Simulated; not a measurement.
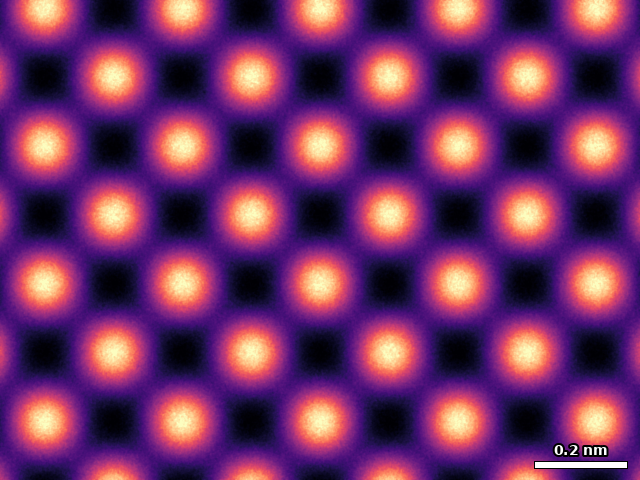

HAADF-like image of a crystal. Simulation: incoherent imaging, intensity Z^1.7 per atom, probe width 1.30 Å, thin sample. Shot noise was added.

**What two-dimensional lattice does the image show, and how large is its cell?**

The pattern repeats on a square net with a repeat of 2.1 Å.

**What is the plane group of the image?**

p4mm: fourfold points with mirror lines through them along the axes and the diagonals.

**How many columns does the smallest repeating cell hold, and how many levels of brightness?**

1 column in the primitive cell of 4.6 Å², all of one brightness.

The crystal is Ta (Fd-3m, No. 227) seen along [001]. Structure: the geometry relaxed with DFT, r2SCAN, plane waves (500 eV) with PAW, scalar-relativistic; the starting structure was generated, so it need not be a known form of this composition.

Time and hardware: the r2SCAN relaxation behind this (2 atoms in its input) took 25 s (wall time) on one thread of Intel Xeon Platinum 8259CL (Skylake/Cascade Lake). The host was shared, and the program was a development build.
